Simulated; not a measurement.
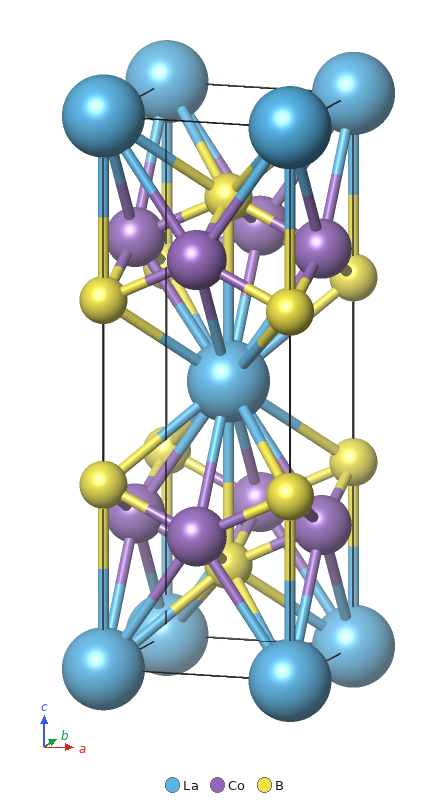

Ball-and-stick representation of a periodic structure, projected slightly off an axis. The parallelepiped is the conventional unit cell.

LaCo$_{2}$B$_{2}$, ThCr₂Si₂ type, space group I4/mmm (No. 139), a = 3.597 Å, b = 3.597 Å, c = 10.265 Å, α = 90.00°, β = 90.00°, γ = 90.00°. Its origin is a structure type known for this compound. Earlier steps of the study may have refined or changed the cell and positions. The program was used for an electronic-structure calculation on it.

This one geometry was computed with an electronic-structure code (DFT, plane waves, PAW) at four levels of theory: PBEsol, r2SCAN, PBE with spin-orbit coupling and LDA.

Which level gives the highest pressure at this volume, and what does that say about its equilibrium volume?

Highest: PBE with spin-orbit coupling (0.0 GPa), which points to the largest equilibrium volume. Lowest, with the smallest volume: LDA (-9.7 GPa). Levels within 0.5 GPa of each other can't be told apart.

How does the band gap change with the level of theory?

All levels give a metal.

Collect the results in a table.

| level | cutoff (eV) | k-mesh of the run's cell | gap (eV) | pressure (GPa) | absolute moment (μB/atom) |
| --- | --- | --- | --- | --- | --- |
| PBEsol | 420 | 10×10×10 | metal | -5.4 | 0.00 |
| r2SCAN | 500 | 10×10×10 | metal | -2.2 | 0.00 |
| PBE with spin-orbit coupling | 420 | 10×10×10 | metal | 0.0 | 0.00 |
| LDA | 420 | 10×10×10 | metal | -9.7 | 0.00 |

Gaps are taken on the k-mesh, the band path or extra points of each run.

Wall time of the runs with 5 atoms in the input: LDA single point, 5 s; PBEsol single point, 5.8 s; r2SCAN single point, 30 s; PBE single point with spin-orbit coupling, 63 s. They ran on 4 threads of Intel Xeon Platinum 8488C (Sapphire Rapids). The times give a sense of scale, and aren't a controlled comparison. The hosts were shared, so the times are rough. The program was a development build.
